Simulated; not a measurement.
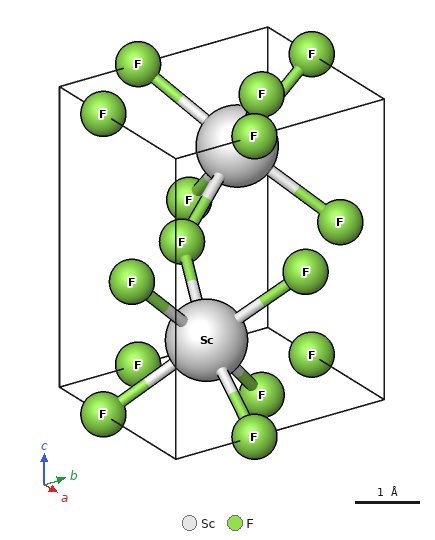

A ball-and-stick picture of a crystal structure, seen slightly off an axis. The box is the simulation cell; atoms on or close to its faces, edges and corners are drawn wherever they repeat.

Input file:
```yaml
crystal:
  lattice:
    - [5.2082460392, 0.0, 0.0]
    - [-2.6041230196, 4.5104733791, 0.0]
    - [0.0, 0.0, 4.8920859895]
  atoms:
    - { symbol: Sc, position: [0.3333333333, 0.6666666667, 0.75] }
    - { symbol: Sc, position: [0.6666666667, 0.3333333333, 0.25] }
    - { symbol: F, position: [0.0, 0.6227013798, 0.5] }
    - { symbol: F, position: [0.3772986202, 0.3772986202, 0.5] }
    - { symbol: F, position: [0.6227013798, 0.0, 0.5] }
    - { symbol: F, position: [0.0, 0.3772986202, 0.0] }
    - { symbol: F, position: [0.6227013798, 0.6227013798, 0.0] }
    - { symbol: F, position: [0.3772986202, 0.0, 0.0] }
basis:
  ecutwfc: 420
kpoints:
  mp_grid: { grid: [6, 6, 6] }
  band_path:
    path:
      - [[0.0, 0.0, 0.0], [0.5, 0.0, 0.0], [0.33333333, 0.33333333, 0.0], [0.0, 0.0, 0.0], [0.0, 0.0, 0.5], [0.5, 0.0, 0.5], [0.33333333, 0.33333333, 0.5], [0.0, 0.0, 0.5]]
      - [[0.5, 0.0, 0.5], [0.5, 0.0, 0.0]]
      - [[0.33333333, 0.33333333, 0.5], [0.33333333, 0.33333333, 0.0]]
    npoints: 14
hamiltonian:
  xc: pbe
scf:
  occupations: { method: gaussian, width: 0.02 }
  n_extra_bands: 20
output:
  forces: true
  stress: true
  eigenvalues: true
  populations: true
  dos: { projected: true, de: 0.02, nscf_kmesh: { grid: [9, 9, 9] } }
  bader: true
  write_density: true
  write_potential: true
  elf: true
  volumetric_format: npy
```
Run as:
```sh
dft run input.yaml --threads 1 --pin off --max-ram 2560MiB --backend cpu --events-out ev --progress --plain --runs-dir out
```

Method: DFT PBE, scalar-relativistic, plane waves, PAW; an energy cutoff of 420 eV, a 6×6×6 grid in reciprocal space, Gaussian smearing of 0.02 eV, no spin polarisation.

> What are the atomic charges by Bader's partition?

Sc +2.22 e; F -0.74 e.

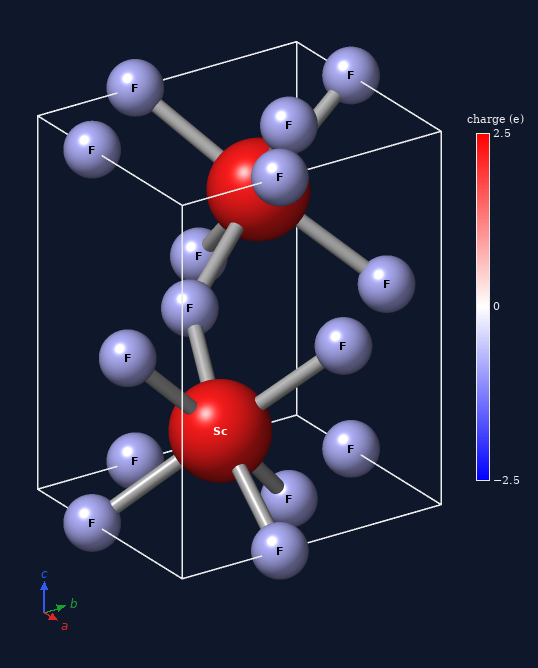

The atoms coloured by those charges.

The structure comes from a structure type filled with these elements by a generator (whether the compound takes this form wasn't checked). Earlier steps of the study may have refined or changed the cell and positions. The program was used for an electronic-structure calculation on it.

Run time: the PBE single point behind this (8 atoms in its input) needed 2.3 min on one thread of Arm Neoverse V1, with a peak memory of 0.62 GiB. The host was shared with other jobs. The program was a development build.
